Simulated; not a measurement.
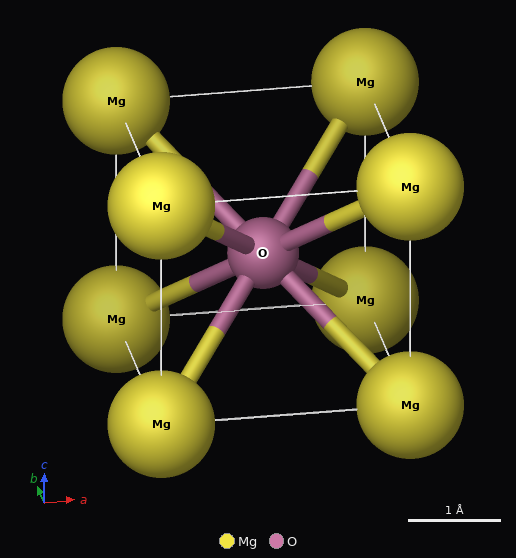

A ball-and-stick rendering, viewed from a general direction. The box is the conventional unit cell; atoms on or close to its faces, edges and corners are drawn wherever they repeat.

MgO, space group P4/mmm (No. 123), a = 2.76 Å, b = 2.76 Å, c = 2.62 Å, α = 90.00°, β = 90.00°, γ = 90.00°.

Setup: unnamed code, DFT, r2SCAN, plane waves, PAW; an energy cutoff of 500 eV, a 10×10×10 k-point mesh, no spin polarisation.

Is the electronic structure metallic or gapped?

Answer. A semiconductor at this level, with a gap of 2.20 eV, indirect; the smallest direct gap is 2.99 eV.

State the hydrostatic pressure.

Answer. The computed pressure is -12.4 GPa (stretched: it would shrink). The stress isn't hydrostatic: its largest component is 22.2 GPa in size.

It goes back to a structure type filled with these elements by a generator (whether the compound takes this form wasn't checked). The cell was then strained or its atoms displaced on purpose. It was run through an electronic-structure code as a DFT input.

At this level of theory the cell isn't at rest (stretched, at -12 GPa), so its distances can differ from those at equilibrium, the more so the softer the solid.

Time and hardware: the r2SCAN single point behind this (2 atoms in its input) took 1.6 s on 4 threads of Intel Xeon Platinum 8259CL (Skylake/Cascade Lake), with a peak memory of 0.39 GiB. Command: `dft run input.yaml --threads 4 --pin off --max-ram 3686MiB --backend cpu --events-out ev --progress --plain --runs-dir out`. The host was shared, and the program was a development build.
